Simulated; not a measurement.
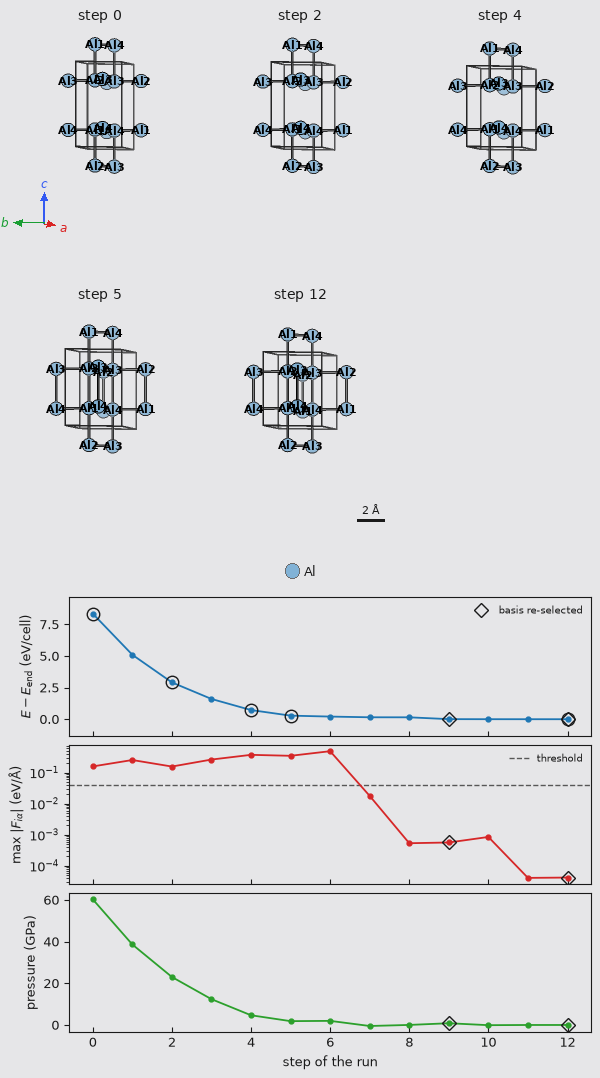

Frames of a relaxation of crystalline Al (a generated structure, set up in P6/mmm) (coarse preliminary run), marked on the history of the run. Style: ball-and-stick. Shown: the cell of the calculation, from a free direction.

Computed with DFT PBE, scalar-relativistic, plane waves, PAW.

Input
```yaml
crystal:
  lattice:
    - [3.57720051, 0.0, 0.0]
    - [-1.78860026, 3.09794652, 0.0]
    - [0.0, 0.0, 6.36357944]
  atoms:
    - { symbol: Al, position: [0.33333333, 0.66666667, 0.21130526] }
    - { symbol: Al, position: [0.33333333, 0.66666667, 0.78869474] }
    - { symbol: Al, position: [0.66666667, 0.33333333, 0.78869474] }
    - { symbol: Al, position: [0.66666667, 0.33333333, 0.21130526] }
basis:
  ecutwfc: 420
kpoints:
  mp_grid: { grid: [6, 6, 4] }
hamiltonian:
  xc: pbe
scf:
  occupations: { method: gaussian, width: 0.1 }
  lower_state_search: "off"
output:
  forces: true
  stress: true
  eigenvalues: true
relax:
  adjacent_minimum: "off"
  f_tol: 0.04
  max_steps: 70
  cell: { stress_tol: 0.4 }
```

Launched with:
```bash
dft run input.yaml --threads 1 --pin off --max-ram 2048MiB --backend cpu --events-out ev --progress --plain --runs-dir out
```

What happens along the run?

The energy falls by 8.354 eV per cell of the calculation in 10 accepted moves (12 points after the start). The largest force component goes from 0.16 to under 0.0001 eV/Å. The pressure goes from 60.30 to 0.00 GPa. The SCF was repeated twice at an unchanged geometry on a basis and grid sized afresh for the cell, which shifted the energy by 0.145 eV per cell of the calculation at most. The largest moves relative to the cell, 0.21 Å, are those of Al1, Al2, Al3 and Al4. Al1 goes along +c. Cell: a = b 3.577 → 4.549 Å (+27.2 %), c 6.364 → 5.505 Å (−13.5 %). Volume +39.9 %. Near-neighbour distances that change, for instance: Al1–Al2 3.674 → 2.753 Å, Al1–Al4 2.065 → 2.626 Å, Al1–Al2 (another image) 2.689 → 2.753 Å. New near contacts form: Al1–Al2 (3.67 → 2.75 Å), Al3–Al4 (3.67 → 2.75 Å). The space group stays P6/mmm (No. 191). Cost: 12 s on 1 thread of Intel(R) Xeon(R) Platinum 8488C (Sapphire Rapids), on a shared host, peak memory 0.47 GiB. Energy changes below include the shifts from bases selected anew. From step 0 to 2: Al atoms move most (0.02 Å), volume +19.7 %, energy −5.440 eV per cell of the calculation. From step 2 to 4: Al atoms move most (0.08 Å), volume +13.1 %, energy −2.190 eV per cell of the calculation. From step 4 to 5: Al atoms move most (0.08 Å), volume −0.3 %, energy −0.441 eV per cell of the calculation. From step 5 to 12: Al atoms move most (0.05 Å), volume +3.8 %, energy −0.283 eV per cell of the calculation.

| step | E − E(0), meV/atom | largest force component, eV/Å | pressure, GPa | volume, Å³/atom | note |
| --- | --- | --- | --- | --- | --- |
| 0 | 0.00 | 0.1575 | 60.30 | 17.630 |  |
| 1 | -813.51 | 0.2531 | 38.63 | 19.351 |  |
| 2 | -1359.96 | 0.1561 | 23.04 | 21.099 |  |
| 3 | -1687.49 | 0.2618 | 12.39 | 22.788 |  |
| 4 | -1907.33 | 0.3712 | 4.67 | 23.855 |  |
| 5 | -2017.70 | 0.3456 | 1.85 | 23.773 |  |
| 6 | -2036.08 | 0.4863 | 1.98 | 23.437 |  |
| 7 | -2050.20 | 0.0177 | -0.48 | 24.507 |  |
| 8 | -2050.70 | 0.0005 | 0.03 | 24.236 |  |
| 9 | -2086.84 | 0.0006 | 0.84 | 24.236 | same geometry, new basis |
| 10 | -2088.05 | 0.0008 | -0.09 | 24.708 |  |
| 11 | -2088.30 | 0.0000 | 0.00 | 24.668 |  |
| 12 | -2088.41 | 0.0000 | 0.00 | 24.668 | same geometry, new basis |
